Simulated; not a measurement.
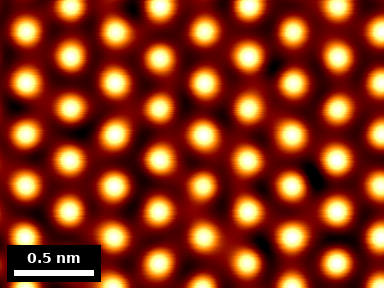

Z-contrast image of In (P6/mmm, No. 191). The image is simulated as a sum over atoms of Z^1.8, blurred by a 1.30 Å probe (no channelling). The probe carries 25 % of its weight in a tail 2.5 times as wide. The display is stretched by a gamma of 0.8; percentages refer to the linear signal. A slight drift and the speckle of an amorphous layer were added. Structure: the geometry relaxed with DFT, BLYP, plane waves (420 eV) with PAW, scalar-relativistic; the starting structure was generated, so it need not be a known form of this composition.

```cif
data_structure
_symmetry_space_group_name_H-M 'P6/mmm'
_symmetry_Int_Tables_number 191
_cell_length_a 5.5864
_cell_length_b 5.5864
_cell_length_c 3.4952
_cell_angle_alpha 90.000
_cell_angle_beta 90.000
_cell_angle_gamma 120.000
_cell_volume 94.46
loop_
_atom_site_label
_atom_site_type_symbol
_atom_site_symmetry_multiplicity
_atom_site_Wyckoff_symbol
_atom_site_fract_x
_atom_site_fract_y
_atom_site_fract_z
_atom_site_occupancy
In1 In 1 a 0.00000 0.00000 0.00000 1
In2 In 2 d 0.33333 0.66667 0.50000 1
```

Which beam direction gives this image, [210], [001], [212] or [101]? (Directions equivalent by symmetry count as one.)

[001]. The projected cells are 2.79 × 3.50 Å, 90° for [210]; 3.23 × 3.23 Å, 120° for [001]; 2.79 × 2.83 Å, 90° for [212]; 2.96 × 5.06 Å, 107° for [101], and the image repeats as the [001] one does.

Run time: the BLYP relaxation behind this (3 atoms in its input) took 15 s of wall time on 2 threads of Arm Neoverse V2. The host was shared, so the time is rough. The program was a development build.
